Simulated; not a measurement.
System: CsH, space group P6_3/mmc (No. 194) (cell built by us, not taken from a database).

Input file:
```
crystal:
  lattice:
    - [5.2252785488, 0.0, 0.0]
    - [-2.6126392744, 4.5252239652, 0.0]
    - [0.0, 0.0, 6.2308161794]
  atoms:
    - { symbol: Cs, position: [0.3333333333, 0.6666666667, -0.0624949876] }
    - { symbol: Cs, position: [0.6666666667, 0.3333333333, 0.4375050124] }
    - { symbol: H, position: [0.3333333333, 0.6666666667, 0.4374949876] }
    - { symbol: H, position: [0.6666666667, 0.3333333333, 0.9374949876] }
kpoints:
  mp_grid: { grid: [6, 6, 4] }
hamiltonian:
  xc: pbesol
scf:
  occupations: { method: fixed }
phonons:
  method: dfpt
  dielectric: true
  qpoints: [[0, 0, 0]]
  rigid_motions: translations
```

Computed with an electronic-structure code: Born effective charges by linear response at the zone centre, in units of the proton charge, Cartesian axes of the given cell; DFT, PBEsol, plane waves, PAW. Level: PBEsol, no spin polarisation.

```csv
setting,value
periodic directions,3
potentials,PAW
wave cutoff,420 eV
k mesh,6×6×4
```

Describe the result: the mean Born effective charge of each atom. The cases: Cs 1; Cs 2; H 1; H 2.

All are equal in size, 1.02 e, and the charges add up to 0.00 e. Cs 1, Cs 2, H 1 and H 2 are equally anisotropic; for Cs 1: its diagonal components run from 0.96 to 1.12 e.

```csv
atom,mean Born effective charge (e),Born charge xx (e),Born charge zz (e)
Cs 1,1.02,0.965,1.123
Cs 2,1.02,0.965,1.123
H 1,-1.02,-0.965,-1.123
H 2,-1.02,-0.965,-1.123
```

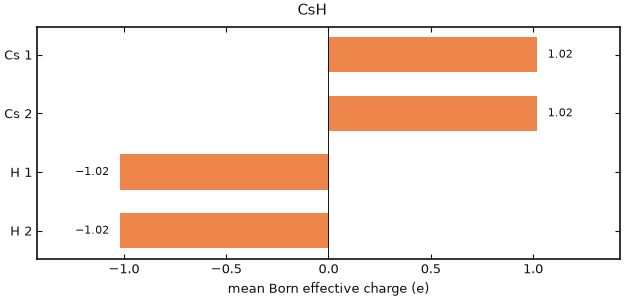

Limits of the calculation: structure snapped to symmetry.

Run time: the PBEsol phonon run behind this took 50 s on 2 threads (processor not recorded). The program was a development build.
